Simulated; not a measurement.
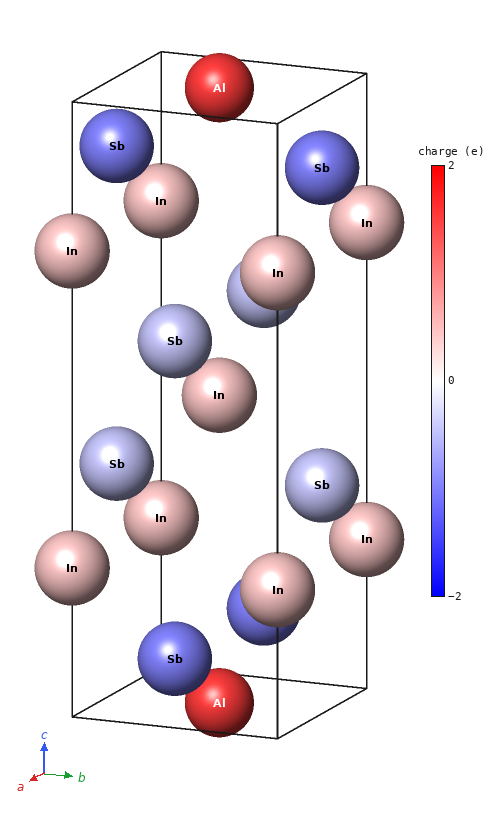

A spheres-only rendering, viewed slightly off an axis. The edges of the simulation cell are marked. The atoms of this AlIn$_{3}$Sb$_{4}$ cell are coloured by their Bader charge.

Computational set-up: DFT PBEsol, scalar-relativistic, plane waves, PAW, an energy cutoff of 420 eV, an 8×8×4 mesh of k-points, Gaussian smearing of 0.1 eV, no spin polarisation.

Q: Which element is the most positive, and which the most negative?

A: Most positive: Al; most negative: Sb. Charges: about Al +1.5 e; In +0.4 e; Sb -1.0 to -0.4 e.

The model was built from a structure type filled with these elements by a generator (whether the compound takes this form wasn't checked). Earlier steps of the study, as a rule a relaxation of our own, may have changed the cell and positions, so they can lie some per cent off the listed ones. It went into a calculation with the program.

A run of the PBEsol single point behind this (8 atoms in its input) took 3.4 min on 4 threads of Arm Neoverse N1, with a peak memory of 1.9 GiB. The host was shared, so the time is rough. The program was a development build.
